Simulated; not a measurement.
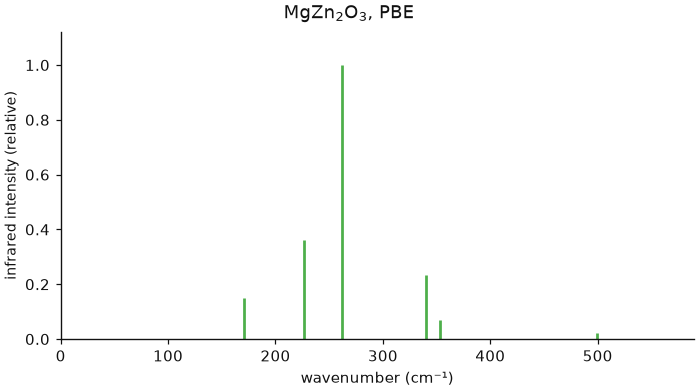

The picture above shows the infrared spectrum of the zone-centre phonons for MgZn₂O₃, space group I4/mmm (No. 139) (cell built by us, not taken from a database). The spectrum is scaled to its strongest line. These are zero-field (TO) frequencies; inactive modes don't show.

The given structure:
```xyz
6
Lattice="-1.5244 1.5244 6.4481 1.5244 -1.5244 6.4481 1.5244 1.5244 -6.4481" Properties=species:S:1:pos:R:3 pbc="T T T"
Mg    0.0000    0.0000    0.0000
Zn    0.0000    0.0000    8.6062
Zn    0.0000    0.0000    4.2900
O     0.0000    0.0000   10.7633
O     0.0000    0.0000    6.4481
O     0.0000    0.0000    2.1329
```

Method: infrared-active and silent optical phonons at the zone centre of an insulator with atoms at rest in the given cell, intensity summed over the level, zero macroscopic field, imaginary frequencies are negative; PAW. Level: PBE, no spin polarisation.

- wave cutoff: 420 eV
- k mesh: 12×12×12
- occupations: fixed
- pressure: 0 GPa

Question: Which are the strongest infrared lines?

Answer: The strongest infrared line is at 261.6 cm⁻¹, followed by 226.5 (36 % of it), 340.4 (23 % of it) and 170.7 (15 % of it).

Cost: a run of the PBE phonon calculation behind this took 8.3 min on 4 threads of Intel Xeon 6975P-C (Granite Rapids), with a peak memory of 3.9 GiB. The command was `dft run input.yaml --threads 4 --pin off --max-ram 8192MiB --backend cpu --events-out ev --progress --plain --runs-dir out`. The host was shared with other jobs. The program was a development build.
